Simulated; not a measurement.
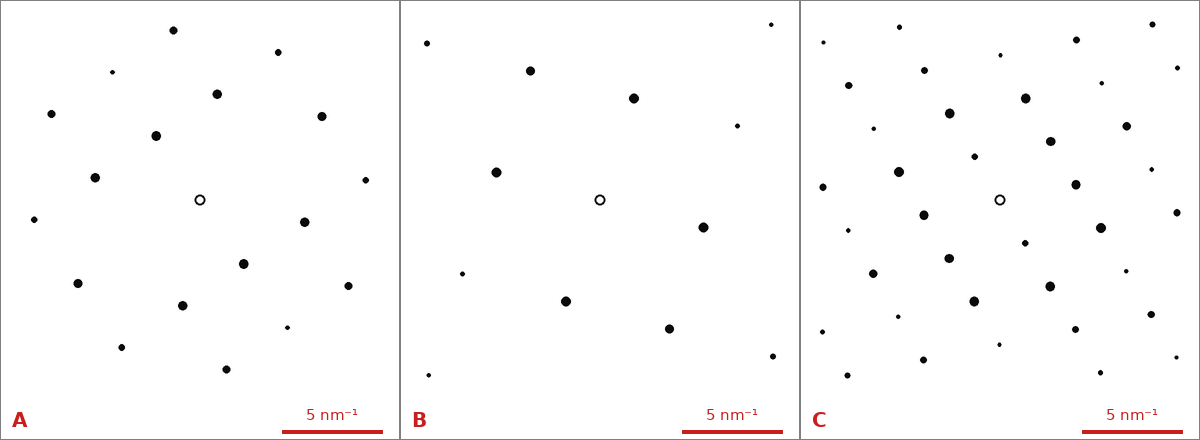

The patterns are kinematic simulations for 300 kV electrons (no multiple scattering; isotropic B = 0.5 Å²).

All three come from Ru, space group Cmcm (No. 63), a = 2.729 Å, b = 8.004 Å, c = 2.706 Å. Structure: the input geometry of an electronic-structure calculation (not necessarily at equilibrium); the starting structure was generated, so it need not be a known form of this composition.

```
Ru
1.0
     2.72865    0.00000    0.00000
     0.00000    8.00449    0.00000
     0.00000    0.00000    2.70591
Ru
4
Direct
  0.50000 0.85565 0.75000
  0.00000 0.64435 0.25000
  0.00000 0.35565 0.75000
  0.50000 0.14435 0.25000
```

Assign the zone axes [001], [011], [110] to A, B and C.

A is [110]: rectangular net of 0 0 1 (itself extinct) at d = 2.71 Å and 1 -1 0 at d = 2.58 Å, at 90.0°. B is [011]: centred rectangular net of -1 -1 1 at d = 1.87 Å and 1 -1 1 at d = 1.87 Å, at 86.4°. C is [001]: centred rectangular net of 0 2 0 at d = 4.00 Å and 1 1 0 at d = 2.58 Å, at 71.2°.

The run behind this (2 atoms in its input) needed 1.9 min of wall time on 2 threads of Intel Xeon Platinum 8488C (Sapphire Rapids), with a peak memory of 3.1 GiB. The host was shared, and the program was a development build.
